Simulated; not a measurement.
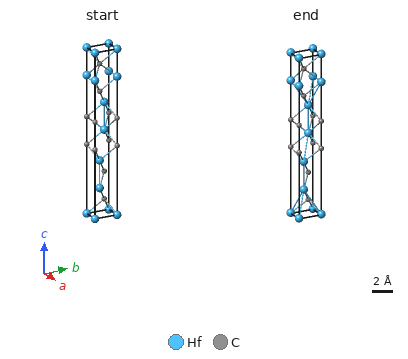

The structure of solid HfC (a generated structure, set up in R3m) (coarse preliminary run) before (left) and after (right) a relaxation, at one scale.

Style: ball-and-stick. Shown: the conventional cell (3 times the calculation's cell), slightly off an axis. Lengths and directions refer to the drawn axes.

All numbers below come from DFT PBE, scalar-relativistic, plane waves, PAW. Settings: plane-wave cutoff 420 eV; k-point mesh 6 × 6 × 6; occupations gaussian; smearing width 0.1 eV; no spin polarisation; cell and atoms relaxed; force threshold 0.04 eV/Å; at most 70 steps.

Q: What changed between the two?

A: After 3 accepted moves (4 points after the start) the energy has fallen by 54.5 meV per atom. Largest force component: 2 eV/Å at the start, 0.02 eV/Å at the end. The pressure goes from −4.85 to 0.13 GPa. The SCF was repeated once at an unchanged geometry on a basis and grid sized afresh for the cell, which shifted the energy by 0.3 meV per atom at most. A Hf atom moves most relative to the cell: 0.070 Å along +c. Largest moves by element: Hf 0.070 Å, C 0.031 Å. The volume changes by −2.2 %, with a = b 3.250 → 3.270 Å (+0.6 %), c 17.437 → 16.843 Å (−3.4 %). Some distances before and after: Hf–Hf 3.459 → 3.277 Å, C–Hf 2.373 → 2.294 Å, C–Hf 2.373 → 2.336 Å, Hf–Hf 2.906 → 2.936 Å. Among the angles between lasting bonds that change: Hf–C–Hf 86.4° → 90.9°, Hf–C–Hf 93.6° → 90.1°, Hf–C–Hf 86.4° → 88.8°. The space group stays R3m (No. 160).

The PBE cell relaxation behind this (4 atoms in its input) took 67 s on one thread of Intel Xeon at 2.5 GHz (Skylake/Cascade Lake), with a peak memory of 0.37 GiB. Command: `dft run input.yaml --threads 1 --pin off --max-ram 2560MiB --backend cpu --events-out ev --progress --plain --runs-dir out`. The host was shared, and the program was a development build.
